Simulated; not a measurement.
**Run report: SiC, geometry relaxation**

System: SiC (2 atoms in the cell).
Method: DFT r2SCAN, scalar-relativistic, plane waves, PAW, no spin polarisation.

The structure was built on a prototype by a generator; it need not be a known phase. Figures and captions count atoms from 1; the log counts them from 0 in places.

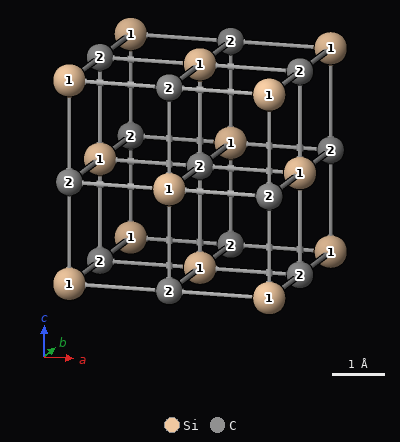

Fig. 1: The structure as given in the input (ball-and-stick view of the cell 4 times as large as that of the calculation, set on its symmetry axes, seen slightly off an axis; atoms are numbered from 1 in the order of the input).

Results in brief:

- outcome: converged
- space group (tolerance 0.01 Å): Fm-3m (225)
- electrons treated: 8
- free energy: −889.6860 eV
- Fermi energy: 14.422 eV
- gap on the k-point mesh: none (metallic)
- pressure: 0.00 GPa
- final volume: 16.32 Å³
- largest force (length of the vector) at the end: under 0.001 eV/Å
- final cell: a = 2.847 Å, b = 2.847 Å, c = 2.847 Å, α = 60.00°, β = 60.00°, γ = 60.00°
- hardware: 1 thread of Arm Neoverse V1, 24 GiB of memory available, shared host
- wall time: 20 s
- peak memory: 0.39 GiB

The input:
```yaml
crystal:
  lattice:
    - [0.0, 2.0126571954, 2.0126571954]
    - [2.0126571954, 0.0, 2.0126571954]
    - [2.0126571954, 2.0126571954, 0.0]
  atoms:
    - { symbol: Si, position: [0.0, 0.0, 0.0] }
    - { symbol: C, position: [0.5, 0.5, 0.5] }
basis:
  ecutwfc: 500
kpoints:
  mp_grid: { grid: [18, 18, 18] }
hamiltonian:
  xc: r2scan
scf:
  occupations: { method: gaussian, width: 0.1 }
output:
  forces: true
  stress: true
  eigenvalues: true
  write_density: true
  write_potential: true
  elf: true
  volumetric_format: npy
relax:
  adjacent_minimum: "off"
  f_tol: 0.005
  max_steps: 80
  cell: { stress_tol: 0.05 }
```

Run as:
```bash
dft run input.yaml --threads 1 --pin off --max-ram 2560MiB --backend cpu --events-out ev --progress --plain --runs-dir out
```

Output:
```
Engine: dft, aarch64-unknown-linux-gnu
Pseudopotentials: kind: paw
Pseudopotential: Si, paw, valence charge 4, recommended cutoff 500 eV (meta_gga), Si.paw
Pseudopotential: C, paw, valence charge 4, recommended cutoff 500 eV (meta_gga), C.paw
Functional definition: r2SCAN
  parameter k0 = 0.174
  parameter k1 = 0.065
  parameter a1 = 4.9479
  exchange = r2scan_x(k0 = k0, k1 = k1, a1 = a1)
  correlation = r2scan_c
Crystal: 2 atoms, lattice volume = 16.306 Å³
Basis set: ecut = 500 eV, 411 PW (Γ), exchange–correlation on 96×96×96 points (64 copies of the dense FFT grid, shifted against one another)
Bands: 8, of which v1, the nominal top of the filled ones, is band 4 counted from 1 (3 counted from 0)
Symmetry: 48 space group operations
Space group: Fm-3m (ITA 225), of the structure as read, at distance tolerance 2.5e-5 Å
k-points: 195 of 5832
Non-local potential: Si, projectors of the file, l = 0: 2, l = 1: 2, l = 2: 2
Non-local potential: C, projectors of the file, l = 0: 2, l = 1: 2, l = 2: 1
PAW form: soft (Blöchl's): semilocal exchange-correlation on the pseudo side does not see the compensation charge
PAW frozen core: Si, regenerated for the run's functional (the file was generated under x = pbe(κ = 0.804, μ = 0.2195149727645171), c = pbe(β = 0.06672455060314922))
PAW frozen core: C, regenerated for the run's functional (the file was generated under x = pbe(κ = 0.804, μ = 0.2195149727645171), c = pbe(β = 0.06672455060314922))
PAW one-centre angular grid: Si, 302 points (default); XC on 160 Gauss nodes
PAW one-centre angular grid: C, 302 points (default); XC on 239 of its mesh's 2573 points in the sphere
Initial density: superposition of atomic densities (neutral atoms: chi_scale 0, normalization atom), corrected by the library's trained network
Initial wavefunctions: pseudopotential atomic-orbital guess
Functional: x = r2scan, c = r2scan; τ floored in thin density (d = 2e-4 eV/Å³)
SCF iter   1: F=—  HF=-889.600155 eV  |F-HF|=—  |Δ(HF+E_count)|=         —  Δρ=1.52e-2  dr2=4.45e-2  dr2_τ=2.29e-1  ethr=1.77e-3  ⟨swp⟩=5.4  Hψ=12416  notcnv=0
preconditioner: auto → none  [metal: Δε(μ)=0.032 eV  Ē_g=16.313 eV  σ=0.100 eV  W_gap=0.18  n_scr=0 (ndim 8)  ℏωp=26.0 eV  f_vac=0.000  D(μ)=0.17/eV (n_scr^D=0)]
SCF iter   2: F=—  HF=-889.684938 eV  |F-HF|=—  |Δ(HF+E_count)|=   8.48e-2  Δρ=6.03e-3  dr2=2.80e-3  dr2_τ=7.61e-4  ethr=5.56e-4  ⟨swp⟩=2.0  Hψ=4632  notcnv=0
SCF iter   3: F=—  HF=-889.685851 eV  |F-HF|=—  |Δ(HF+E_count)|=   9.12e-4  Δρ=2.51e-3  dr2=4.53e-4  dr2_τ=2.66e-5  ethr=3.50e-5  ⟨swp⟩=2.0  Hψ=2214  notcnv=0
SCF iter   4: F=—  HF=-889.686023 eV  |F-HF|=—  |Δ(HF+E_count)|=   1.72e-4  Δρ=2.28e-4  dr2=6.69e-6  dr2_τ=4.85e-7  ethr=5.66e-6  ⟨swp⟩=2.1  Hψ=2358  notcnv=0
SCF iter   5: F=—  HF=-889.686024 eV  |F-HF|=—  |Δ(HF+E_count)|=   1.09e-6  Δρ=6.73e-5  dr2=8.03e-7  dr2_τ=3.40e-8  ethr=8.37e-8  ⟨swp⟩=2.2  Hψ=2223  notcnv=0
SCF iter   6: F=-889.686024 eV  HF=-889.686024 eV  |F-HF|=1.61e-8  |Δ(HF+E_count)|=   2.25e-8  Δρ=1.48e-5  dr2=3.49e-8  dr2_τ=6.05e-10  ethr=1.25e-9  ⟨swp⟩=9.2  Hψ=11050  notcnv=0
SCF 1 converged in 6 iterations: F = -889.686024 eV  dr2 = 3.49e-8
  greatest PAW one-centre occupation: 0.660 electrons in one spin orbital (limit 2), on the C atom at site 1 (counted from 0), in its partial waves of l = 0
relax step   1: F+E_penalty+E_count = -889.68602367 eV  Δ(F+E_penalty+E_count) = +0.000e0 eV  max|allowed force component| = 2.025e-29 eV/Å  Δτ_max = 0.0000 Å  P = +0.211 GPa  Ω = 16.306 Å³  (6 SCF iters, dr2 threshold 1.00e-7 eV, accepted)
Crystal: 2 atoms, lattice volume = 16.311 Å³
Initial density: handed on by an earlier stage of this run
Initial wavefunctions: those handed on with the density
iter 1 solved again at ethr=1.28e-8 eV; its pass at ethr=3.10e-3 eV (dr2=1.02e-6 eV) is discarded
SCF iter   1: F=—  HF=-889.686029 eV  |F-HF|=—  |Δ(HF+E_count)|=         —  Δρ=7.40e-5  dr2=1.01e-6  dr2_τ=5.32e-7  ethr=1.28e-8  ⟨swp⟩=1.0  Hψ=12137  notcnv=0
preconditioner: auto → none  [metal: Δε(μ)=0.054 eV  Ē_g=16.271 eV  σ=0.100 eV  W_gap=0.28  n_scr=0 (ndim 8)  ℏωp=26.0 eV  f_vac=0.000  D(μ)=0.22/eV (n_scr^D=0)]
SCF iter   2: F=-889.686029 eV  HF=-889.686029 eV  |F-HF|=1.10e-8  |Δ(HF+E_count)|=   2.20e-7  Δρ=1.20e-5  dr2=1.11e-8  dr2_τ=2.11e-8  ethr=1.38e-9  ⟨swp⟩=5.9  Hψ=8210  notcnv=0
SCF 2 converged in 2 iterations: F = -889.686029 eV  dr2 = 1.11e-8
relax step   2: F+E_penalty+E_count = -889.68602910 eV  Δ(F+E_penalty+E_count) = -5.426e-6 eV  max|allowed force component| = 8.940e-30 eV/Å  Δτ_max = 0.0000 Å  P = +0.118 GPa  Ω = 16.311 Å³  energy of the carried Pulay correction = -5.545e-7 eV  (2 SCF iters, dr2 threshold 1.11e-7 eV, accepted)
Crystal: 2 atoms, lattice volume = 16.319 Å³
iter 1 solved again at ethr=3.01e-8 eV; its pass at ethr=3.10e-3 eV (dr2=2.41e-6 eV) is discarded
SCF iter   1: F=—  HF=-889.686031 eV  |F-HF|=—  |Δ(HF+E_count)|=         —  Δρ=1.13e-4  dr2=2.38e-6  dr2_τ=7.44e-7  ethr=3.01e-8  ⟨swp⟩=1.0  Hψ=12136  notcnv=0
preconditioner: auto → none  [metal: Δε(μ)=0.054 eV  Ē_g=16.265 eV  σ=0.100 eV  W_gap=0.28  n_scr=0 (ndim 8)  ℏωp=26.0 eV  f_vac=0.000  D(μ)=0.22/eV (n_scr^D=0)]
SCF iter   2: F=—  HF=-889.686031 eV  |F-HF|=—  |Δ(HF+E_count)|=   5.02e-7  Δρ=2.36e-5  dr2=4.38e-8  dr2_τ=5.05e-8  ethr=2.97e-8  ⟨swp⟩=2.3  Hψ=2252  notcnv=0
SCF iter   3: F=-889.686031 eV  HF=-889.686031 eV  |F-HF|=1.04e-8  |Δ(HF+E_count)|=   4.64e-8  Δρ=1.21e-5  dr2=1.25e-8  dr2_τ=4.77e-10  ethr=4.34e-10  ⟨swp⟩=7.1  Hψ=7082  notcnv=0
SCF 3 converged in 3 iterations: F = -889.686031 eV  dr2 = 1.25e-8
relax step   3: F+E_penalty+E_count = -889.68603116 eV  Δ(F+E_penalty+E_count) = -2.058e-6 eV  max|allowed force component| = 1.282e-30 eV/Å  Δτ_max = 0.0000 Å  P = +0.001 GPa  Ω = 16.319 Å³  energy of the carried Pulay correction = -1.260e-6 eV  (3 SCF iters, dr2 threshold 3.47e-8 eV, accepted)
Initial wavefunctions: pseudopotential atomic-orbital guess (no wavefunctions were taken with the density)
iter 1 solved again at ethr=1.43e-8 eV; its pass at ethr=3.10e-3 eV (dr2=1.15e-6 eV) is discarded
SCF iter   1: F=—  HF=-889.686033 eV  |F-HF|=—  |Δ(HF+E_count)|=         —  Δρ=1.21e-5  dr2=1.26e-8  dr2_τ=5.12e-10  ethr=1.43e-8  ⟨swp⟩=3.3  Hψ=17037  notcnv=0
SCF iter   2: F=—  HF=-889.686033 eV  |F-HF|=—  |Δ(HF+E_count)|=   1.12e-8  Δρ=6.60e-6  dr2=3.35e-9  dr2_τ=1.37e-10  ethr=1.57e-10  ⟨swp⟩=2.3  Hψ=2320  notcnv=0
SCF iter   3: F=—  HF=-889.686033 eV  |F-HF|=—  |Δ(HF+E_count)|=   4.14e-9  Δρ=1.31e-6  dr2=3.01e-10  dr2_τ=3.69e-11  ethr=4.19e-11  ⟨swp⟩=2.4  Hψ=2282  notcnv=0
SCF iter   4: F=-889.686033 eV  HF=-889.686033 eV  |F-HF|=3.87e-12  |Δ(HF+E_count)|=  6.45e-11  Δρ=1.78e-7  dr2=1.97e-12  dr2_τ=1.05e-13  ethr=1.00e-12  ⟨swp⟩=4.0  Hψ=6786  notcnv=0
SCF 4 converged in 4 iterations: F = -889.686033 eV  dr2 = 1.97e-12
relax step   4: F+E_penalty+E_count = -889.68603257 eV  Δ(F+E_penalty+E_count) = -1.411e-6 eV  max|allowed force component| = 1.381e-30 eV/Å  Δτ_max = 0.0000 Å  P = +0.001 GPa  Ω = 16.319 Å³  stress off target by 1.34e-3 GPa  SCF on the basis re-selected at this cell (its energy is not comparable with the rows above)  (4 SCF iters)
```

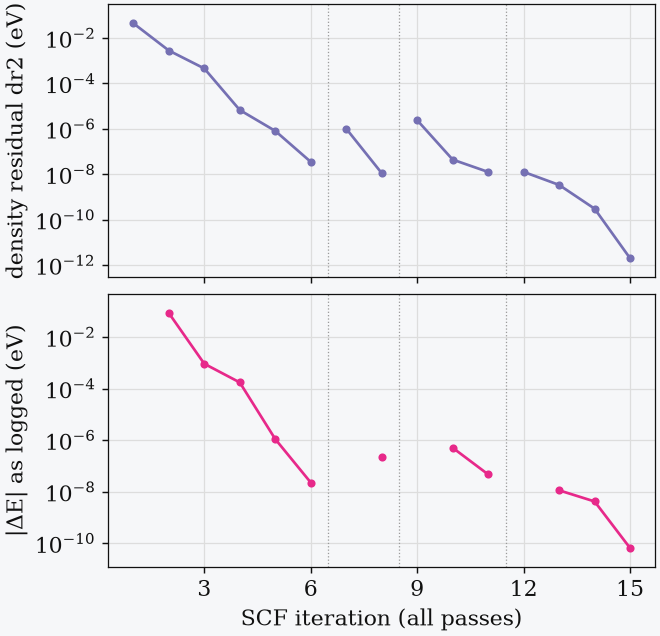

Fig. 2: Convergence of the self-consistent field: density residual dr2 and size of the energy change against the SCF iteration. The dotted lines part the SCF passes of the relaxation: geometry steps, rejected trials and re-solves on a re-selected basis. The passes take 6, 2, 3 and 4 iterations.

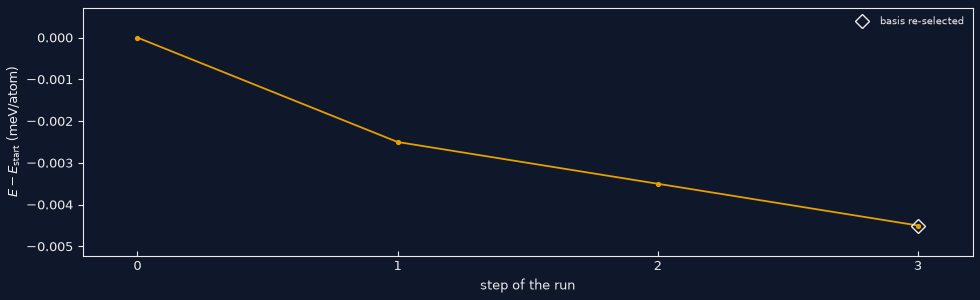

Fig. 3: Progress of the relaxation, step by step (the first geometry is step 0 here and step 1 in the log). The atoms keep their places relative to the cell (all moves are under 0.005 Å). The volume changes by +0.1 %, with a = b = c 4.025 → 4.026 Å (0.0 %). The space group stays Fm-3m (No. 225). The energy falls by next to nothing (0.0 meV per atom) in 2 geometry steps. All forces vanish by symmetry, so only the cell relaxes. The pressure goes from 0.21 to 0.00 GPa. A last SCF at the same geometry on a re-selected plane-wave basis shifts the energy by next to nothing (0.0 meV per atom).

```
basis re-selected at this cell: Δ(F+E_penalty+E_count) = -1.411e-6 eV, ΔP = +0.001 GPa vs the last step (what re-selecting the basis moved, of the pressure what is left beyond the Pulay correction that the steps carried, after the strain that the cell walked since its last selection, with what the two solves' SCF thresholds leave and, on support functions, any second-order correction that the steps lacked; it is no measure of the basis error at this ecutwfc). This SCF's stress stands 1.34e-3 GPa from its target on what of the cell is left free (relax.cell.stress_tol is 5.00e-2 GPa) and its largest allowed force component is 1.38e-30 eV/Å (relax.f_tol is 5.00e-3 eV/Å): within both
SCF converged after 4 iterations
Free energy (F): -889.686033 eV
Harris-Foulkes:  -889.686033 eV  (|F-HF|=3.87e-12)
Internal energy: -889.684922 eV  (E = F + TS)
E sigma→0 (E₀):  -889.685477 eV
Entropy (-TS):   -0.001110 eV (-0.555 meV/atom)
Fermi energy:    14.422158 eV
--- Per-component energies (eV) ---
  E_band       = 53.598210
  E_kinetic    = 141.010217
  E_local      = -51.233074  (includes V_loc(G=0)·N_el)
  E_nonlocal   = 48.037103
  E_hartree    = 19.902130
  E_xc         = -102.544924
  E_vxc        = -120.886270  (∫ρ·V_xc dr)
  E_paw        = -620.049278  (= ΣΔE_a)
  E_vpaw       = -9.001939  (= ΣTr[D̂ρ^β])
  E_aug_tail   = 0.000008  (compensation charges beyond the density's cutoff)
  E_vtau       = 5.867895  (kinetic-family band-sum trace: ∫τ·v_τ [+ j·A + Jᵃ·Aᵃ] dr)
  E_ewald      = -324.705899
  E_core_change = -0.101207  (= ΣΔE_core)
  E_smearing   = -0.001110  (= −TS)
  E_closure    = -0.000000  (closes the sum)
  Σ components = -889.686033   (vs F -889.686033, Δ=0.00e0)
--- Forces (eV/Å), atoms counted from 1 ---
  atom   1  Si    -0.00000000     0.00000000     0.00000000
  atom   2  C      0.00000000    -0.00000000    -0.00000000
  max |Σ_I F_I| component: 1.97e-30 eV/Å
--- Stress (GPa, compression-positive) ---
        0.001336       0.000000       0.000000
        0.000000       0.001336       0.000000
        0.000000      -0.000000       0.001336
  P = ⅓ Tr σ = 0.0013 GPa (0.013 kbar)
--- Band table (eV; the first three rows and the last of 195) ---
  k-point 0: bands = ["-5.2156", "14.4228", "14.4228", "14.4228", "22.8427", "23.7965", "23.7965", "23.7965"]
  k-point 1: bands = ["-5.1362", "13.9654", "14.3686", "14.3686", "22.9707", "23.7618", "23.9442", "23.9442"]
  k-point 2: bands = ["-4.8984", "12.7860", "14.2219", "14.2219", "22.7717", "24.2166", "24.2166", "24.2409"]
  k-point 194: bands = ["2.6411", "5.6254", "6.4823", "7.0742", "19.2930", "23.4038", "23.7972", "26.2351"]
--- Relaxed structure (3 steps of the walk, 3 accepted, 1 SCFs on fresh bases) ---
  F+E_penalty+E_count = -889.68603257 eV   max|allowed force component| = 1.381e-30 eV/Å   (the final SCF, on the basis selected at the relaxed cell)
  cell:  # Å, volume = 16.3188 Å³
    - [2.61137816685899e-34, 2.013197933712124, 2.013197933712124]
    - [2.013197933712124, 4.9679877320732e-34, 2.013197933712124]
    - [2.013197933712124, 2.013197933712124, 1.910764512335845e-35]
  atoms:
    - { symbol: Si, position: [1.8689630460998852e-36, -2.616548264533131e-36, -1.6197679733081437e-36] }
    - { symbol: C, position: [0.5, 0.5, 0.5] }
```

Trajectory as extended XYZ (Å, eV, eV/Å), 4 frames, from step=1 to step=4:
```
2
Lattice="0.0000 2.0127 2.0127 2.0127 0.0000 2.0127 2.0127 2.0127 0.0000" Properties=species:S:1:pos:R:3:forces:R:3 step=1 energy=-889.68602 pressure_GPa=0.21
Si    0.0000    0.0000    0.0000    0.0000   0.0000   0.0000
C     2.0127    2.0127    2.0127    0.0000   0.0000   0.0000
2
Lattice="0.0000 2.0129 2.0129 2.0129 0.0000 2.0129 2.0129 2.0129 0.0000" Properties=species:S:1:pos:R:3:forces:R:3 step=2 energy=-889.68603 pressure_GPa=0.12
Si    0.0000    0.0000    0.0000    0.0000   0.0000   0.0000
C     2.0129    2.0129    2.0129    0.0000   0.0000   0.0000
2
Lattice="0.0000 2.0132 2.0132 2.0132 0.0000 2.0132 2.0132 2.0132 0.0000" Properties=species:S:1:pos:R:3:forces:R:3 step=3 energy=-889.68603 pressure_GPa=0.00
Si    0.0000    0.0000    0.0000    0.0000   0.0000   0.0000
C     2.0132    2.0132    2.0132    0.0000   0.0000   0.0000
2
Lattice="0.0000 2.0132 2.0132 2.0132 0.0000 2.0132 2.0132 2.0132 0.0000" Properties=species:S:1:pos:R:3:forces:R:3 step=4 energy=-889.68603 pressure_GPa=0.00
Si    0.0000    0.0000    0.0000    0.0000   0.0000   0.0000
C     2.0132    2.0132    2.0132    0.0000   0.0000   0.0000
```

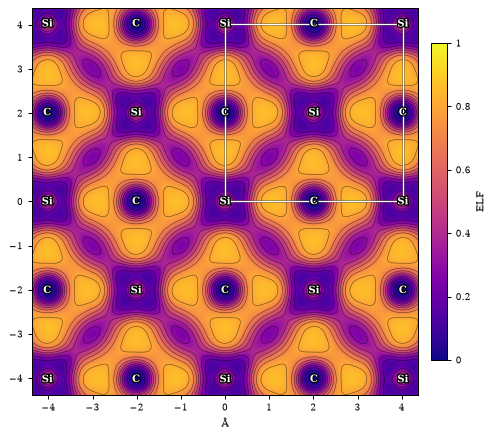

Fig. 4: Electron localisation function on the (001) plane of the conventional cell. The section cuts through Si and C sites. The fields are those of the smooth PAW valence density.

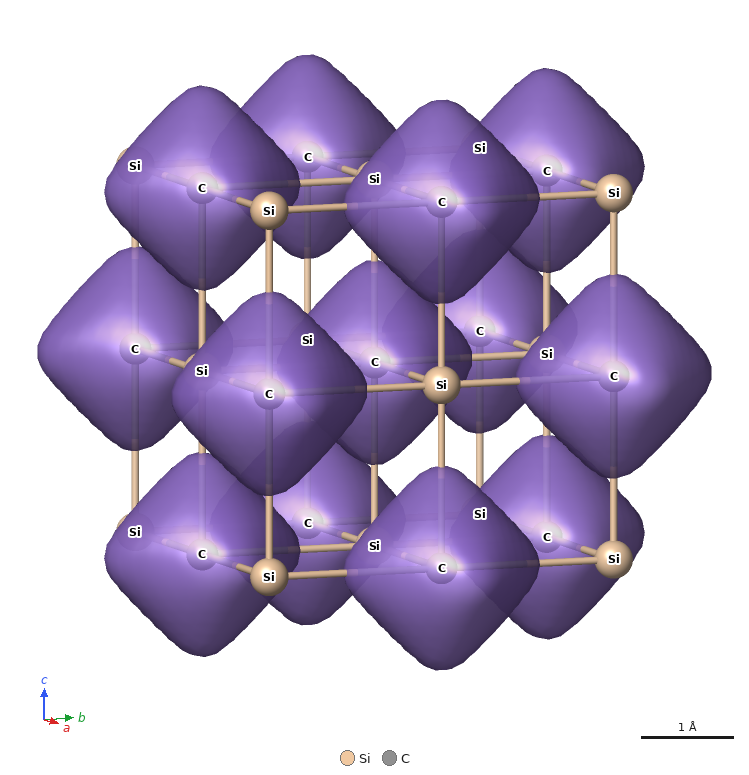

Fig. 5: Isosurface of the valence electron density at 0.6 e/Å³ (purple), seen slightly off an axis. Sticks mark near contacts. The outline is the cell set on symmetry axes. At this value the density breaks into separate islands; it holds about 45 % of the electrons treated as valence. It is pinched off along the Si–C (2.01 Å) contacts. On the grid the lowest density along these lines, outside the cores, is 0.52 e/Å³ (Si–C, 2.01 Å).

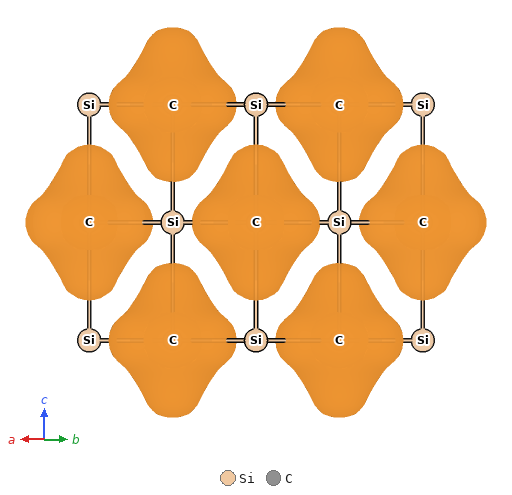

Fig. 6: Isosurface of the electron localisation function at 0.65 (orange), seen along [110]. Only the valence region is drawn (cores and ρ < 0.01 e/Å³ removed). Sticks mark near contacts. The outline is the cell set on symmetry axes. Along the contacts the grid gives the following. Si–C (2.01 Å): the ELF peaks at about 0.85 between the atoms (a covalent bond).
